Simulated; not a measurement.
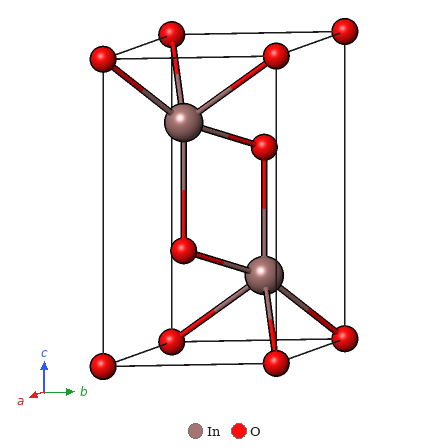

System: In₂O₃, space group P-3m1 (No. 164) (cell built by us, not taken from a database). The picture shows the cell.

Structure:
```xyz
5
Lattice="3.4186 0.0000 0.0000 -1.7093 2.9606 0.0000 0.0000 0.0000 6.0966" Properties=species:S:1:pos:R:3 pbc="T T T"
In    0.0000    1.9737    1.4399
In    1.7093    0.9869    4.6568
O     0.0000    0.0000    0.0000
O     0.0000    1.9737    3.9835
O     1.7093    0.9869    2.1131
```

Method: Born effective charges by linear response at the zone centre, in units of the proton charge, Cartesian axes of the given cell; DFT, PBEsol, plane waves, PAW. Level: PBEsol, no spin polarisation.

- periodic directions: 3
- potentials: PAW
- wave cutoff: 420 eV
- k mesh: 9×9×4

Predict the mean Born effective charge of each atom. The cases: In 1; In 2; O 1; O 2; O 3.

In 1 and In 2 share the largest size, 3.43 e, and the charges add up to 0.00 e. O 1 is the most anisotropic: its diagonal components run from −2.59 to −2.29 e.

| atom | mean Born effective charge (e) | Born charge xx (e) | Born charge zz (e) |
| --- | --- | --- | --- |
| In 1 | 3.43 | 3.486 | 3.315 |
| In 2 | 3.43 | 3.486 | 3.315 |
| O 1 | −2.49 | −2.588 | −2.285 |
| O 2 | −2.19 | −2.192 | −2.172 |
| O 3 | −2.19 | −2.192 | −2.172 |

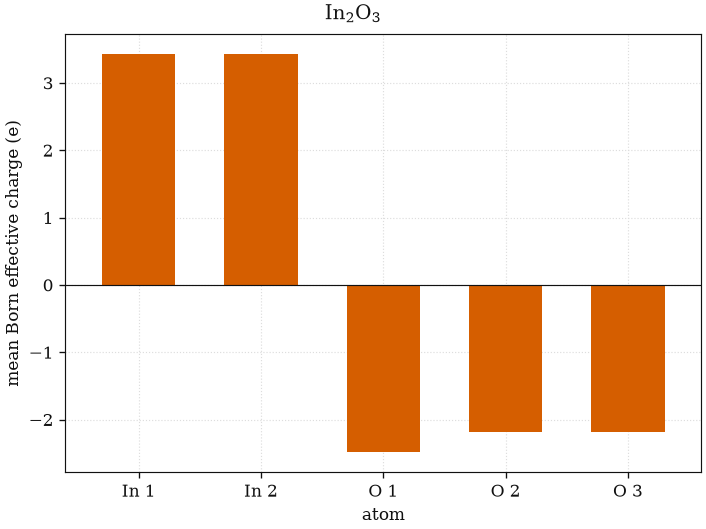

Caveats: empty bands loosely converged; response not fully shown to be converged on the k mesh; reference bands not vouched for.

Timing: the PBEsol phonon run behind this took 43 s (wall time) on one NVIDIA H100 GPU, with 2 threads of AMD EPYC 7R13 (Zen 3). The host was shared, so the time is rough. The program was a development build.
